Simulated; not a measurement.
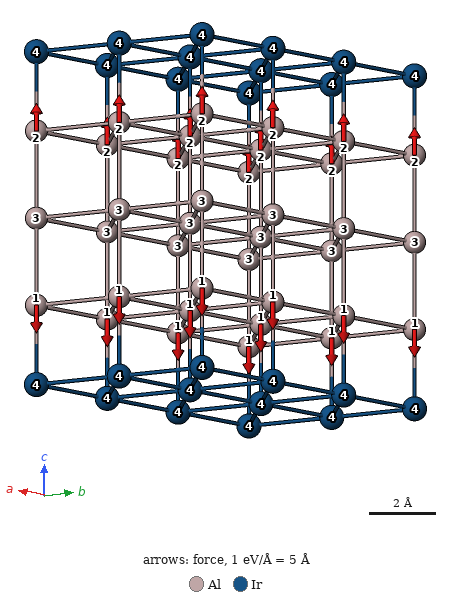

Starting geometry of crystalline Al3Ir (a generated structure, set up in P6/mmm) with the computed forces as red arrows. Style: ball-and-stick. Shown: the cell of the calculation, repeated 3 × 2 × 1 with one cell outlined, from a free direction.

Computed with DFT PBE, scalar-relativistic, plane waves, PAW. Settings: plane-wave cutoff 420 eV; k-point mesh 18 × 18 × 6; occupations gaussian; smearing width 0.1 eV; no spin polarisation; cell and atoms relaxed; force threshold 0.01 eV/Å; at most 80 steps.

**Is this structure relaxed? If not, where do the atoms go?**

It isn't relaxed: the largest force vector, on Al atoms, is 0.18 eV/Å. The atoms end up moving mostly along the starting forces (cosine between the two patterns 1.00). The largest moves relative to the cell, 0.047 Å, are those of Al1 and Al2. Al1 goes along −c. Ir stays in place. Cell: a = b 2.752 → 2.729 Å (−0.8 %), c 10.574 → 10.824 Å (+2.4 %). Volume +0.7 %. Among the contacts that change: Al1–Al3 2.770 → 2.882 Å, Ir4–Ir4 2.752 → 2.729 Å, Al1–Al1 2.752 → 2.729 Å, Al1–Ir4 2.517 → 2.529 Å. The space group stays P6/mmm (No. 191). Over 4 accepted moves (5 points after the start) the energy falls by 4.7 meV per atom. The largest force component goes from 0.18 to 0.00029 eV/Å. The pressure goes from −0.30 to 0.01 GPa. The SCF was repeated once at an unchanged geometry on a basis and grid sized afresh for the cell, which shifted the energy by less than 0.05 meV per atom at most. The run took 63 s on 1 thread of AMD EPYC 7R43 64-Core Processor (Zen 3), on a shared host, peak memory 0.51 GiB.
